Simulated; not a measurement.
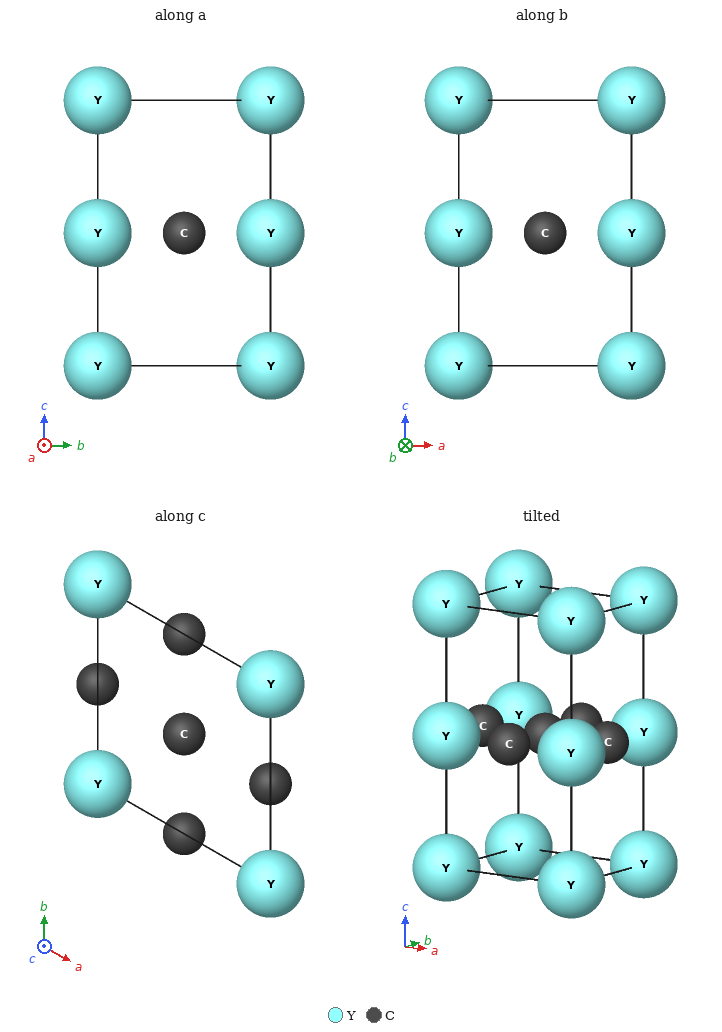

An orthographic spheres-only view of the structure, along the a axis, along the b axis, along the c axis and slightly off an axis. Atoms at the boundary of the conventional unit cell (the box) are drawn once for each face, edge or corner they touch.

Lattice parameters: a = 4.593 Å, b = 4.593 Å, c = 6.107 Å, α = 90.00°, β = 90.00°, γ = 120.00°. Put a along x and b in the xy plane.

Express the structure as a POSCAR file.

Answer.
```
Y C
1.0
     4.593    0.000    0.000
    -2.297    3.978    0.000
     0.000    0.000    6.107
Y C
2 3
Direct
  0.0000 0.0000 0.0000
  0.0000 0.0000 0.5000
  0.5000 0.0000 0.5000
  0.0000 0.5000 0.5000
  0.5000 0.5000 0.5000
```

The structure was taken from a random cell made by a generator, so it need not be a real form of the compound. Earlier steps of the study may have refined or changed the cell and positions. An electronic-structure calculation with the program was run on it.

Timing: the PBE single point behind this (5 atoms in its input) took 15 s of wall time on one thread of Arm Neoverse V2, with a peak memory of 0.4 GiB. The host was shared, so the time is rough. The program was a development build.
